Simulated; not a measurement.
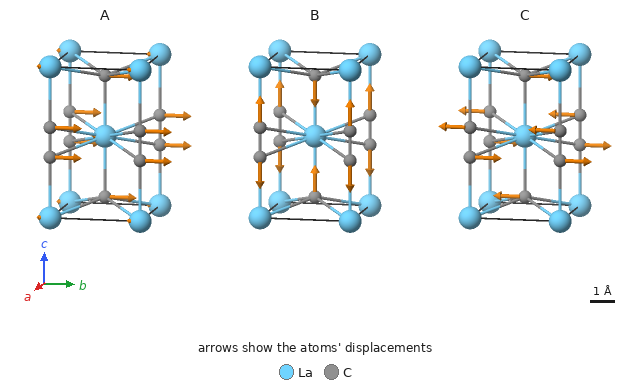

Modes of a crystal of LaC₂ (a generated structure), space group I4/mmm (No. 139), at the zone centre (one member of each degenerate set). The orange arrows are the displacements of the atoms (eigenvector over the root of the mass), of arbitrary overall length and sign. The picture is a ball-and-stick view of the conventional cell (2 times the calculation's cell), seen slightly off an axis. Lengths and directions refer to the drawn axes.

The calculation used an electronic-structure code, DFT PBE, scalar-relativistic, plane waves, PAW.

The frequencies depend somewhat on the k-mesh and the smearing.

Which are infrared-active and which Raman-active?

Answer. A is E_u, infrared-active by symmetry (269 cm⁻¹). B is A₁g, Raman-active by symmetry (1650 cm⁻¹). C is E_g, Raman-active by symmetry (347 cm⁻¹). The crystal has a centre of inversion, so no mode is both. In a metal the free carriers screen the infrared response.

The PBE phonon run behind this needed 6.9 min (wall time) on one thread of Arm Neoverse V1, with a peak memory of 1.6 GiB. The host was shared with other jobs. The program was a development build.
